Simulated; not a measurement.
System: CdTe$_{8}$Pb$_{7}$.

CdTe$_{8}$Pb$_{7}$, 64 atoms, a = 12.78 Å, b = 12.78 Å, c = 12.78 Å, α = 90.00°, β = 90.00°, γ = 90.00°.

Space group Fm-3m; a generated structure, not necessarily the stable one.

Computed with an electronic-structure code, DFT PBEsol, scalar-relativistic, plane waves, PAW.

What can the converged valence pseudo-density and electron localisation function tell about the bonding?

Cd–Te (3.10 Å): the density is about 0.21 e/Å³ at the midpoint; the ELF peaks at about 0.65 in the valence shell of Te, 1.3 Å from its nucleus, and drops to about 0.15 between the two atoms.
Te–Pb (3.20 Å): ρ is about 0.21 e/Å³ halfway; the ELF peaks at about 0.65 in the valence shell of Te, 1.2 Å from its nucleus, and drops to about 0.30 between the two atoms.
Te–Pb (3.29 Å): ρ at the midpoint is about 0.18 e/Å³; the ELF peaks at about 0.65 in the valence shell of Te, 1.3 Å from its nucleus, and drops to about 0.25 between the two atoms.

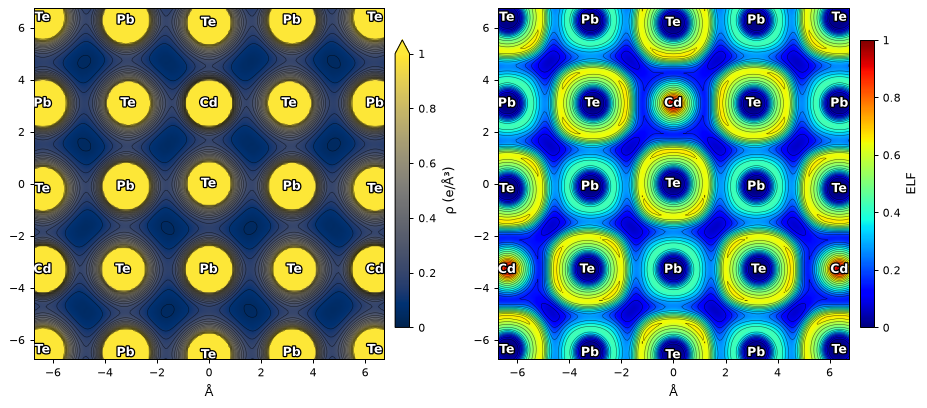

Computed valence pseudo-density and electron localisation function on the (100) plane of the conventional cell, in this order. 

The density is the valence pseudo-density of a PAW calculation; it isn't the true density close to the nuclei.

Run time: the run behind this (16 atoms in its input) took 31 s of wall time on 4 threads of Arm Neoverse V2, with a peak memory of 2.2 GiB. Launch command: `dft run input.yaml --threads 4 --pin off --max-ram 10240MiB --backend cpu --events-out ev --progress --plain --runs-dir out`. The host was shared, so the time is rough. The program was a development build.
